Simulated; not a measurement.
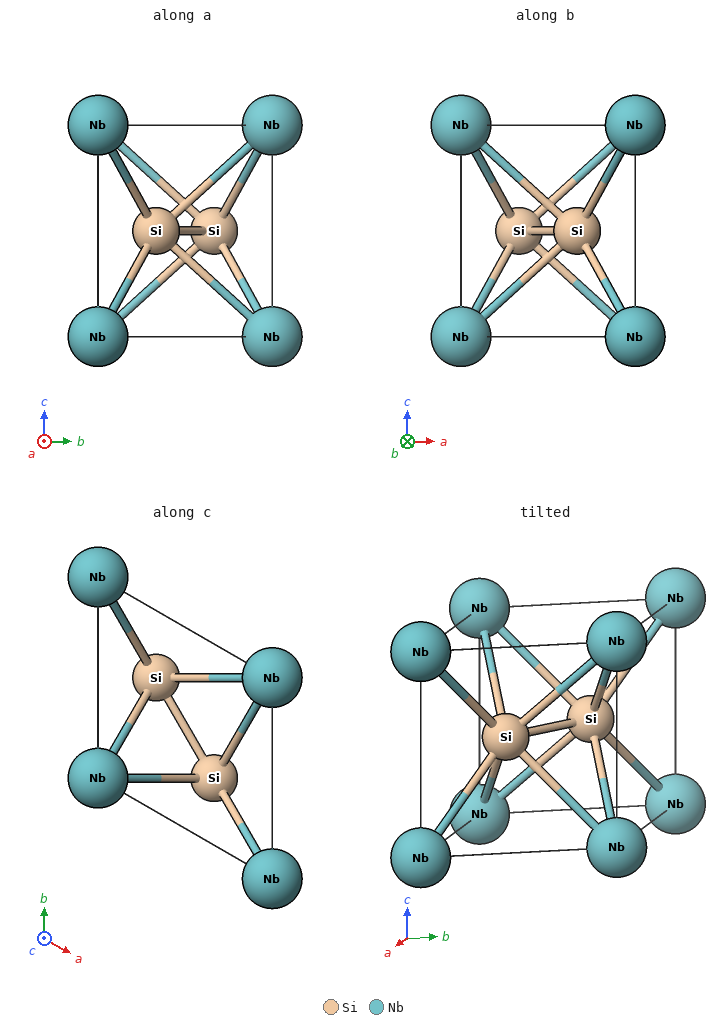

Crystal structure, ball-and-stick style, seen along the a axis, along the b axis, along the c axis and slightly off an axis. One conventional unit cell is framed, with atoms on its boundary repeated.

Lattice parameters: a = 3.6192 Å, b = 3.6192 Å, c = 3.8054 Å, α = 90.000°, β = 90.000°, γ = 120.000°.

### Write down what is shown as a CIF in P1 with every atom of the cell.

```cif
data_structure
_symmetry_space_group_name_H-M 'P 1'
_symmetry_Int_Tables_number 1
_cell_length_a 3.6192
_cell_length_b 3.6192
_cell_length_c 3.8054
_cell_angle_alpha 90.000
_cell_angle_beta 90.000
_cell_angle_gamma 120.000
_cell_volume 43.17
loop_
_atom_site_label
_atom_site_type_symbol
_atom_site_fract_x
_atom_site_fract_y
_atom_site_fract_z
_atom_site_occupancy
Si1 Si 0.3333 0.6667 0.5000 1
Si2 Si 0.6667 0.3333 0.5000 1
Nb1 Nb 0.0000 0.0000 0.0000 1
```

The structure is a generated cell, made by putting these elements into a known structure type (the compound may or may not exist in this form); no relaxation was done. A calculation with the program used it as input.

At this level of theory the cell isn't at rest (compressed, at 20 GPa), so its distances can differ from those at equilibrium, the more so the softer the solid.

Cost: the run behind this (3 atoms in its input) took 74 s of wall time on one thread (processor not recorded). The program was a development build.
